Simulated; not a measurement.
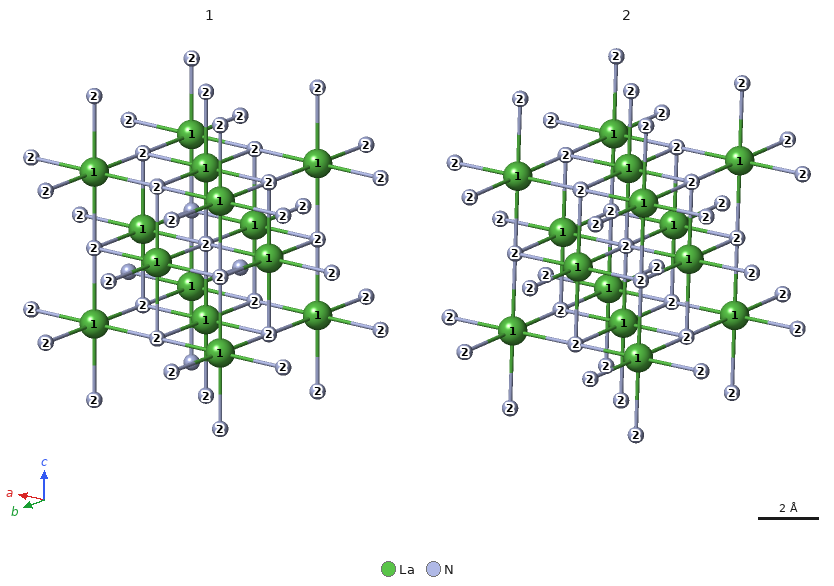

Two geometries of a crystal of LaN (built on the rocksalt type) at its r2SCAN-relaxed geometry: one is the relaxed structure, the other was perturbed away from it. The picture is a ball-and-stick view of the conventional cell (4 times the calculation's cell), seen from a free direction. Lengths and directions refer to the drawn axes.

Method: DFT, r2SCAN, plane waves, PAW. (plane-wave cutoff 500 eV; k-point mesh 8 × 8 × 8; occupations fermi dirac; smearing width 0.02 eV; no spin polarisation)

Which is the distorted one, and what does the distortion cost?

Answer. Structure 2 is the perturbed one. The cell is strained by −2.9 % along [1 1 1] and +4.0 % across it (volume +5.0 %). The atoms and the free axis were relaxed with r2SCAN under that strain, and this is a single point on that geometry. Among the bonded contacts that change: La–N 2.653 → 2.699 Å. The space group (tolerance 0.01 Å) goes from Fm-3m (No. 225) to R-3m (No. 166). It costs 44.8 meV per atom. The pressure goes from 0.0 to −6.1 GPa. The principal stresses (compression positive) are 0.0 GPa along [1 1 1] and −9.2 GPa across it. All forces vanish by symmetry.

Time and hardware: of two timed runs behind this (r2SCAN single point; inputs of 2 atoms), the shorter took 1.8 s of wall time and the longer 3 s, on 2 threads (processor not recorded). The program was a development build.
